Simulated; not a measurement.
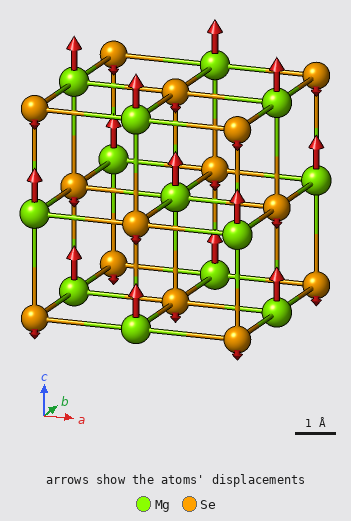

One vibrational mode of crystalline MgSe (a generated structure) at the zone centre. The red arrows are the displacements of the atoms (eigenvector over the root of the mass), of arbitrary overall length and sign. Style: ball-and-stick. Shown: the conventional cell (4 times the calculation's cell), slightly off an axis. Lengths and directions refer to the drawn axes.

Theory: DFT PBE, scalar-relativistic, plane waves, PAW.

The input:
```yaml
crystal:
  lattice:
    - [-1.9474656489, 1.9474656489, 2.7541066895]
    - [1.9474656489, -1.9474656489, 2.7541066895]
    - [1.9474656489, 1.9474656489, -2.7541066895]
  atoms:
    - { symbol: Mg, position: [0.5, 0.5, 0.0] }
    - { symbol: Se, position: [0.0, 0.0, 0.0] }
basis:
  ecutwfc: 420
kpoints:
  mp_grid: { grid: [12, 12, 12] }
hamiltonian:
  xc: pbe
scf:
  occupations: { method: fixed }
output:
  eigenvalues: true
phonons:
  method: dfpt
  dielectric: true
  rigid_motions: translations
  eigenvectors: true
```

Run as
```bash
dft run input.yaml --threads 1 --pin off --max-ram 2560MiB --backend cpu --events-out ev --progress --plain --runs-dir out
```

Frequencies are those without the non-analytic (LO–TO) term.

**What mode is this, and where does it lie in the spectrum?**

This is the T₁u mode (triply degenerate; one member of the set is drawn) at 172 cm⁻¹, the only optical level, infrared-active by symmetry. The Mg sublattice moves against the Se sublattice, along c; it stretches short Mg–Se bonds (2.75 Å); the kinetic energy is shared as Mg 76 %, Se 24 %.

The PBE phonon run behind this took 7 min of wall time on one thread of Arm Neoverse V1, with a peak memory of 1.3 GiB. The host was shared, so the time is rough. The program was a development build.
